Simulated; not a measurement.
System: GdMg₃, space group Fm-3m (No. 225) (cell built by us, not taken from a database).

Input file:
```
crystal:
  lattice:
    - [0.0, 3.6396420106, 3.6396420106]
    - [3.6396420106, 0.0, 3.6396420106]
    - [3.6396420106, 3.6396420106, 0.0]
  atoms:
    - { symbol: Gd, position: [0.0, 0.0, 0.0], spin: 7.74 }
    - { symbol: Mg, position: [0.5, 0.5, 0.5] }
    - { symbol: Mg, position: [0.25, 0.25, 0.25] }
    - { symbol: Mg, position: [0.75, 0.75, 0.75] }
basis:
  ecutwfc: 420
  ecutrho_ratio: 4
kpoints:
  mp_grid: { grid: [8, 8, 8] }
hamiltonian:
  xc: pbesol
scf:
  occupations: { method: gaussian, width: 0.15 }
  lower_state_search: "off"
output: {}
magnetization:
  spin_polarized: true
phonons:
  method: fd
  supercell: [2, 2, 2]
  qpath:
    path:
      - [[0.0, 0.0, 0.0], [0.5, 0.0, 0.5], [0.625, 0.25, 0.625]]
      - [[0.375, 0.375, 0.75], [0.0, 0.0, 0.0], [0.5, 0.5, 0.5], [0.5, 0.25, 0.75], [0.5, 0.0, 0.5]]
    npoints: 6
  temperatures: { t_min: 0, t_max: 1000, t_step: 100 }
checkpoint:
  read: start.run
  write: ck
  compress: false
  write_wavefunctions: false
  write_every: 100000
```

Command:
```bash
dft run input.yaml --threads 4 --pin off --max-ram 8192MiB --backend cpu --events-out ev --progress --plain --runs-dir out
```

How it was computed, with an electronic-structure code: plane-wave density functional theory, PAW datasets, Gaussian smearing 0.15 eV: harmonic lattice thermodynamics at fixed volume from displacements in the supercell given; kB is Boltzmann's constant. Level: PBEsol, collinear spin. The state reached is ferromagnetic.

PAW set soft_2; wave cutoff 420 eV; symmetry use detected; k mesh of unit cell 8×8×8; supercell (2, 2, 2).

Predict the phonon free energy, phonon entropy and phonon heat capacity against temperature. The temperature takes the values 100, 200, 300, 400, 500, 600, 700, 800, 900, 1000 K.

The phonon free energy falls from 25 meV/atom at temperature 100 K to −409 meV/atom at 1000 K. The phonon entropy rises from 1.500 kB/atom at temperature 100 K to 7.761 kB/atom at 1000 K. The phonon heat capacity rises from 1.914 kB/atom at temperature 100 K to 2.984 kB/atom at 1000 K. The zero point phonon energy is 30.1 meV/atom.

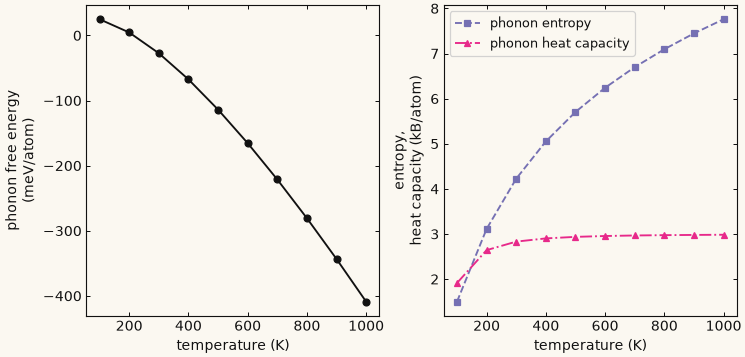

Limits of the calculation: a metal or a gap under 0.1 eV, low and unstable modes depend on mesh and smearing.

Timing: the PBEsol phonon run behind this took 7.3 min on 4 threads of Intel Xeon Platinum 8488C (Sapphire Rapids), with a peak memory of 6.8 GiB. The host was shared with other jobs. The program was a development build.
